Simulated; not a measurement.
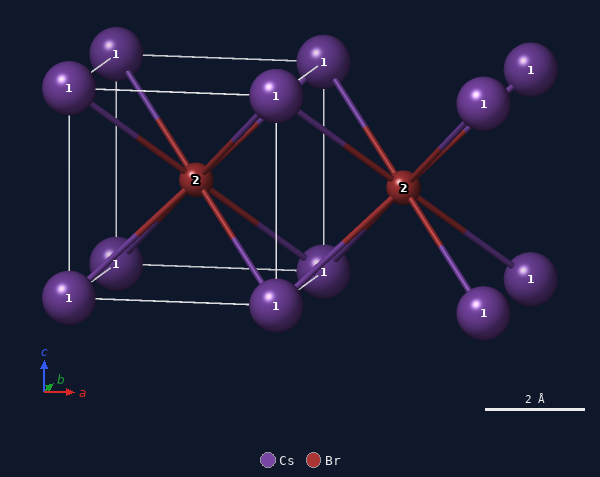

**Figure 1.** The input geometry (ball-and-stick view of the cell of the calculation, repeated 2 × 1 × 1, seen slightly off an axis; atoms are numbered from 1 in the order of the input).

Single-point calculation of CsBr

System: CsBr (Pm-3m, 2 atoms in the cell).
Method: DFT PBE, scalar-relativistic, plane waves, PAW, no spin polarisation.

It belongs to a series of runs on one base structure; here: volume 39.995 Å³/atom. Figures and captions count atoms from 1; the log counts them from 0 in places.

### Output
```
Engine: dft, aarch64-unknown-linux-gnu
Pseudopotentials: kind: paw
Pseudopotential: Cs, paw, valence charge 9, recommended cutoff 420 eV (normal), Cs.paw
Pseudopotential: Br, paw, valence charge 7, recommended cutoff 420 eV (normal), Br.paw
Functional definition: PBE
  parameter kappa = 0.804
  parameter beta = 0.06672455060314922
  exchange = pbe_x(kappa = kappa, mu = beta*pi^2/3)
  correlation = pbe_c(beta = beta)
Crystal: 2 atoms, lattice volume = 79.989 Å³
Basis set: ecut = 420 eV, 1551 PW (Γ), exchange–correlation on 60×60×60 points (8 copies of the dense FFT grid, shifted against one another)
Bands: 12, of which v1, the nominal top of the filled ones, is band 8 counted from 1 (7 counted from 0)
Symmetry: 48 space group operations
Space group: Pm-3m (ITA 221), of the structure as read, at distance tolerance 4.3e-5 Å
k-points: 35 of 512
Non-local potential: Cs, projectors of the file, l = 0: 3, l = 1: 2, l = 2: 2, l = 3: 2
Non-local potential: Br, projectors of the file, l = 0: 2, l = 1: 2, l = 2: 2
PAW form: soft (Blöchl's): semilocal exchange-correlation on the pseudo side does not see the compensation charge
PAW one-centre angular grid: Cs, 194 points (default); XC on 64 Gauss nodes
PAW one-centre angular grid: Br, 110 points (default); XC on 64 Gauss nodes
Initial density: superposition of atomic densities (neutral atoms: chi_scale 0, normalization atom), corrected by the library's trained network
Initial wavefunctions: pseudopotential atomic-orbital guess
Functional: x = pbe(κ = 0.804, μ = 0.2195149727645171), c = pbe(β = 0.06672455060314922)
SCF iter   1: F=—  HF=-8457.471527 eV  |F-HF|=—  |Δ(HF+E_count)|=         —  Δρ=3.15e-4  dr2=7.97e-5  ethr=1.77e-3  ⟨swp⟩=8.2  Hψ=2965  notcnv=0
preconditioner: auto → Resta (q_TF=auto, 2.086 Å⁻¹)  ε∞=2.8  [insulator: Δε(μ)=4.474 eV  Ē_g=11.708 eV  σ=0.050 eV  W_gap=1.00  n_scr=18 (ndim 8)  ℏωp=15.5 eV  f_vac=0.000  D(μ)=0.00/eV (n_scr^D=0)  ε∞_Penn≈2.8]
SCF iter   2: F=—  HF=-8457.471974 eV  |F-HF|=—  |Δ(HF+E_count)|=   4.47e-4  Δρ=2.16e-4  dr2=5.15e-5  ethr=4.98e-7  ⟨swp⟩=3.3  Hψ=1204  notcnv=0
SCF iter   3: F=—  HF=-8457.472110 eV  |F-HF|=—  |Δ(HF+E_count)|=   1.36e-4  Δρ=1.32e-4  dr2=1.89e-5  ethr=3.22e-7  ⟨swp⟩=2.0  Hψ=665  notcnv=0
SCF iter   4: F=—  HF=-8457.472106 eV  |F-HF|=—  |Δ(HF+E_count)|=   4.32e-6  Δρ=5.93e-5  dr2=3.74e-6  ethr=1.18e-7  ⟨swp⟩=2.0  Hψ=548  notcnv=0
SCF iter   5: F=—  HF=-8457.472106 eV  |F-HF|=—  |Δ(HF+E_count)|=   5.43e-7  Δρ=1.09e-5  dr2=1.72e-7  ethr=2.34e-8  ⟨swp⟩=2.0  Hψ=665  notcnv=0
SCF iter   6: F=-8457.472106 eV  HF=-8457.472106 eV  |F-HF|=1.03e-8  |Δ(HF+E_count)|=   2.89e-8  Δρ=2.94e-6  dr2=1.34e-8  ethr=6.25e-10  ⟨swp⟩=5.4  Hψ=1924  notcnv=0
SCF 1 converged in 6 iterations: F = -8457.472106 eV  dr2 = 1.34e-8
  greatest PAW one-centre occupation: 0.925 electrons in one spin orbital (limit 2), on the Cs atom at site 0 (counted from 0), in its partial waves of l = 0
SCF converged after 6 iterations
Free energy (F): -8457.472106 eV
Harris-Foulkes:  -8457.472106 eV  (|F-HF|=1.03e-8)
Internal energy: -8457.472106 eV  (E = F + TS)
E sigma→0 (E₀):  -8457.472106 eV
Fermi energy:    5.199775 eV
--- Per-component energies (eV) ---
  E_band       = -59.101193
  E_kinetic    = 276.830645
  E_local      = -419.844968  (includes V_loc(G=0)·N_el)
  E_nonlocal   = 100.318447
  E_hartree    = 123.714891
  E_xc         = -440.004381
  E_vxc        = -231.565166  (∫ρ·V_xc dr)
  E_paw        = -7313.292986  (= ΣΔE_a)
  E_vpaw       = -32.271133  (= ΣTr[D̂ρ^β])
  E_aug_tail   = -0.000002  (compensation charges beyond the density's cutoff)
  E_ewald      = -785.193752
  E_smearing   = -0.000000  (= −TS)
  E_closure    = -0.000000  (closes the sum)
  Σ components = -8457.472106   (vs F -8457.472106, Δ=0.00e0)
--- Forces (eV/Å), atoms counted from 1 ---
  atom   1  Cs    -0.00000000     0.00000000    -0.00000000
  atom   2  Br     0.00000000    -0.00000000     0.00000000
  max |Σ_I F_I| component: 4.03e-30 eV/Å
--- Stress (GPa, compression-positive) ---
        0.788359      -0.000000      -0.000000
       -0.000000       0.788359       0.000000
        0.000000       0.000000       0.788359
  P = ⅓ Tr σ = 0.7884 GPa (7.884 kbar)
--- Band table (eV; the first three rows and the last of 35) ---
  k-point 0: bands = ["-16.8126", "-9.3789", "-3.4164", "-3.4164", "-3.4164", "2.9635", "2.9635", "2.9635", "7.4337", "7.9070", "7.9070", "12.0572"]
  k-point 1: bands = ["-16.8053", "-9.3805", "-3.4769", "-3.4020", "-3.4020", "2.7207", "2.9361", "2.9361", "7.8134", "8.0051", "8.2470", "11.9513"]
  k-point 2: bands = ["-16.7876", "-9.3850", "-3.6139", "-3.3668", "-3.3668", "2.2323", "2.8682", "2.8682", "8.2842", "8.7176", "9.1245", "11.7995"]
  k-point 34: bands = ["-16.6782", "-9.2063", "-3.8056", "-3.8056", "-3.8056", "1.8292", "1.8292", "1.8292", "11.2297", "11.2297", "11.2297", "12.0507"]
```

This output came from the following input.

### Input file
```yaml
crystal:
  lattice:
    - [4.3086734337, 0.0, 0.0]
    - [0.0, 4.3086734337, 0.0]
    - [0.0, 0.0, 4.3086734337]
  atoms:
    - { symbol: Cs, position: [0.0, 0.0, 0.0] }
    - { symbol: Br, position: [0.5, 0.5, 0.5] }
basis:
  ecutwfc: 420
  ecutrho_ratio: 4
kpoints:
  mp_grid: { grid: [8, 8, 8] }
hamiltonian:
  xc: pbe
scf:
  occupations: { method: gaussian, width: 0.05 }
output:
  forces: true
  stress: true
  eigenvalues: true
```

Launched with:
```bash
dft run input.yaml --threads 8 --pin off --max-ram 15360MiB --backend cpu --events-out ev --progress --plain --runs-dir out
```

### Key numbers

- outcome: converged
- space group (tolerance 0.01 Å): Pm-3m (221)
- electrons treated: 16
- free energy: −8457.4721 eV
- Fermi energy: 5.200 eV
- gap on the k-point mesh: 4.47 eV
- pressure: 0.79 GPa
- largest force (length of the vector): under 0.001 eV/Å
- hardware: 8 threads of Arm Neoverse V2, 24 GiB of memory available, shared host
- peak memory: 0.39 GiB

The PBE single point behind this (2 atoms in its input) took 0.38 s of wall time on 8 threads of Arm Neoverse V2. The machine was shared with other jobs. The program was a development build.
